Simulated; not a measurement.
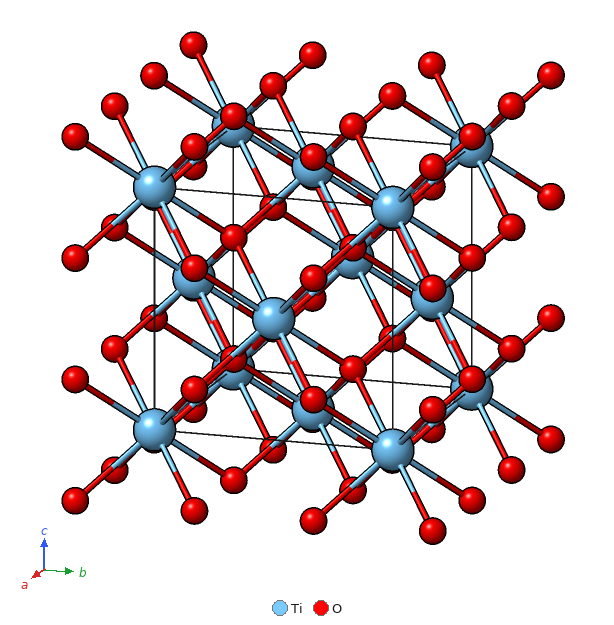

Shown here is a ball-and-stick view of the crystal, taken slightly off an axis. One conventional unit cell is framed, with atoms on its boundary repeated. Bonded atoms from the next cells complete the picture.

TiO2, fluorite (CaF₂ type), space group Fm-3m (No. 225), a = 4.794 Å, b = 4.794 Å, c = 4.794 Å, α = 90.00°, β = 90.00°, γ = 90.00°. The structure was taken from a structure type filled with these elements by a generator (whether the compound takes this form wasn't checked). Earlier steps of the study may have refined or changed the cell and positions. It went into a calculation with the program.

This one geometry was computed with an electronic-structure code (DFT, plane waves, PAW) at three levels of theory: HSE06, r2SCAN and PBE. It was relaxed beforehand with r2SCAN.

Question: Which level gives the highest pressure at this volume, and what does that say about its equilibrium volume?

Answer: Highest: PBE (5.9 GPa), which points to the largest equilibrium volume. Lowest, with the smallest volume: HSE06 (-3.9 GPa). Levels within 0.5 GPa of each other can't be told apart.

Question: How does the band gap change with the level of theory?

Answer: PBE: a gap of 1.14 eV, indirect; r2SCAN: a gap of 1.51 eV, indirect; HSE06: a gap of 2.63 eV, indirect.

Question: Collect the results in a table.

Answer:
| level | cutoff (eV) | k-mesh of the run's cell | gap (eV) | pressure (GPa) |
| --- | --- | --- | --- | --- |
| HSE06 | 420 | 6×6×6 | 2.63 | -3.9 |
| r2SCAN | 500 | 10×10×10 | 1.51 | 0.0 |
| PBE | 420 | 10×10×10 | 1.14 | 5.9 |

Gaps are taken on the k-mesh, the band path or extra points of each run.

Wall-clock times with 3 atoms in the input: PBE single point, 0.65 s; r2SCAN single point, 1.6 s; HSE06 single point, 17 s. They ran on 4 threads of Arm Neoverse V2. Launch command: `dft run input.yaml --threads 4 --pin off --max-ram 4608MiB --backend cpu --events-out ev --progress --plain --runs-dir out`. This isn't a like-for-like benchmark. The hosts were shared, and the program was a development build.
